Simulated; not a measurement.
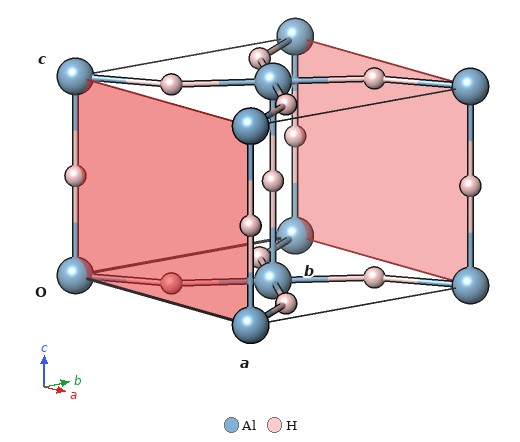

Crystal: AlH₃, the input geometry of an electronic-structure calculation (not necessarily at equilibrium); the starting structure was generated, so it need not be a known form of this composition. Every member of one family of equally spaced planes, hx + ky + lz = a whole number, that cuts the unit cell is shaded (one member passes through the origin O). Geometry calculated from the standardised cell; symmetry tolerance 0.002 Å.

a = 4.717 Å, b = 4.717 Å, c = 3.430 Å, α = 90.00°, β = 90.00°, γ = 90.00°.

> What are the Miller indices?

(0 1 0); the opposite sign names the same planes. The member next to the origin meets the axes a never, b at 1, c never.

> What is the spacing?

d = 4.717 Å.

> Which atoms of the cell lie in these planes (within 0.03 Å)?

1 of the 2 Al, 1 of the 6 H.

> The space group is No. 127, P4/mbm. How many reflections hkl are equivalent to this one (itself included), and does it occur?

4 reflections are equivalent in the Laue class 4/mmm. The reflection is systematically absent, by a glide plane.

The PBE single point behind this (8 atoms in its input) took 73 s on one thread of Arm Neoverse V1, with a peak memory of 0.38 GiB. Launch command: `dft run input.yaml --threads 1 --pin off --max-ram 2048MiB --backend cpu --events-out ev --progress --plain --runs-dir out`. The host was shared, and the program was a development build.
